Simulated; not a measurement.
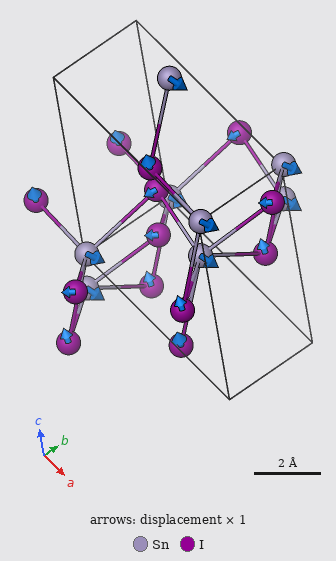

This is a relaxation of a crystal of SnI2 (built on the SiO2-122 type type). The starting structure is drawn; blue arrows show the displacements (the part carried along by the change of the cell is left out), at their true length.

A ball-and-stick model of the cell of the calculation, seen slightly off an axis.

Case: shaken.

All numbers below come from DFT, PBEsol, plane waves, PAW. Set-up: plane-wave cutoff 420 eV; k-point mesh 4 × 4 × 4; occupations fermi dirac; smearing width 0.05 eV; no spin polarisation; cell and atoms relaxed; force threshold 0.01 eV/Å; at most 120 steps.

> Describe the change and its energy.

The largest moves relative to the cell, 0.73 Å, are those of Sn atoms. By element the largest moves are Sn 0.73 Å, I 0.65 Å. Cell: a 6.794 → 6.269 Å (−7.7 %), b 6.654 → 6.269 Å (−5.8 %), c 6.801 → 7.719 Å (+13.5 %), α 111.5° → 114.0°, β 112.4° → 114.0°, γ 105.5° → 90.0°. Volume +6.6 %. Some distances before and after: I–Sn 4.045 → 3.135 Å, I–Sn 3.954 → 3.135 Å, I–Sn 3.786 → 3.134 Å, I–Sn 2.914 → 3.135 Å. New near contacts form, among them: I–Sn (3.95 → 3.13 Å), I–Sn (4.04 → 3.13 Å), I–Sn (4.04 → 3.14 Å). Among the angles between lasting bonds that change: I–Sn–I 140.4° → 90.0°, I–Sn–I 138.2° → 90.0°, I–Sn–I 141.6° → 179.9°. The space group (tolerance 0.01 Å) goes from P1 (No. 1) to I4_1/amd (No. 141). After 13 accepted moves (15 points after the start) the energy has fallen by 0.950 eV per cell of the calculation. Largest force component: 0.73 eV/Å at the start, 0.0026 eV/Å at the end. Pressure: 0.72 GPa at the start and 0.01 GPa at the end. The SCF was repeated twice at an unchanged geometry on a basis and grid sized afresh for the cell, which shifted the energy by 14.6 meV per cell of the calculation at most. The run took 4.1 min on 2 threads of Intel(R) Xeon(R) Platinum 8488C (Sapphire Rapids) (shared host), peak memory 0.78 GiB.
